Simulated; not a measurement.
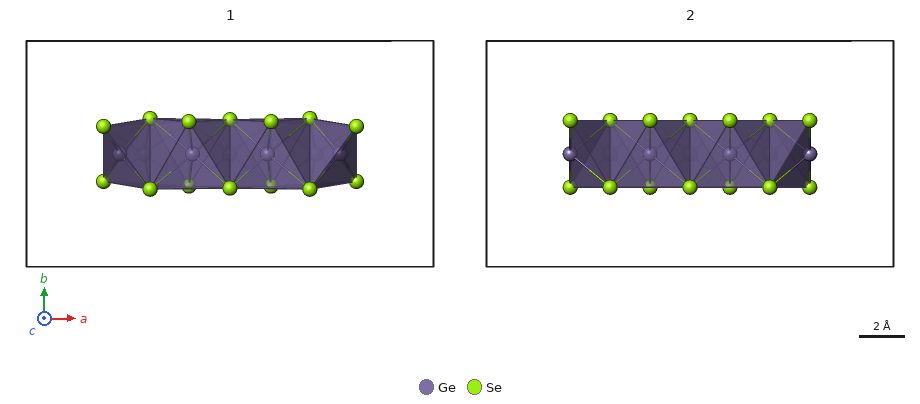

Two geometries of a wire of composition GeSe2, drawn at one scale. One is the start of a relaxation, the other its converged end. A polyhedral model of the cell of the calculation, with the vacuum cut short (origin shifted), seen along the c axis.

Computed with DFT PBE, scalar-relativistic, plane waves, PAW. (plane-wave cutoff 420 eV; k-point mesh 1 × 1 × 9; occupations gaussian; smearing width 0.05 eV; no spin polarisation; cell relaxed at fixed a, b, alpha, beta, gamma; force threshold 0.02 eV/Å; at most 45 steps)

### Which geometry has the lower energy?

Structure 1 is the relaxed one. Case: armchair ribbon, 7 formula units a period. The largest moves, 0.48 Å, are those of Se atoms. By element the largest moves are Se 0.48 Å, Ge 0.43 Å. Along the periodic axis the drawn cell goes c 6.282 → 6.271 Å (−0.2 %). Near-neighbour distances that change, for instance: Ge–Se 2.586 → 2.343 Å, Ge–Se 2.586 → 2.775 Å, Ge–Se 2.586 → 2.427 Å, Ge–Se 2.586 → 2.740 Å. Among the angles between lasting bonds that change: Se–Ge–Se 180.0° → 143.4°, Se–Ge–Se 90.9° → 110.6°, Se–Ge–Se 89.1° → 102.0°. Over 6 accepted moves (8 points after the start) the energy falls by 1.722 eV per cell of the calculation. Largest force component: 1.6 eV/Å at the start, 0.0092 eV/Å at the end. The line search rejected the trial step at point 5 of the run, counted from 0. The SCF was repeated once at an unchanged geometry on a basis and grid sized afresh for the cell, which shifted the energy by 0.1 meV per cell of the calculation at most.

The PBE cell relaxation behind this (21 atoms in its input) took 3.5 min of wall time on 4 threads of Intel Xeon 6975P-C (Granite Rapids), with a peak memory of 5.7 GiB. Command: `dft run input.yaml --threads 4 --pin off --max-ram 11264MiB --backend cpu --events-out ev --progress --plain --runs-dir out`. The host was shared with other jobs. The program was a development build.
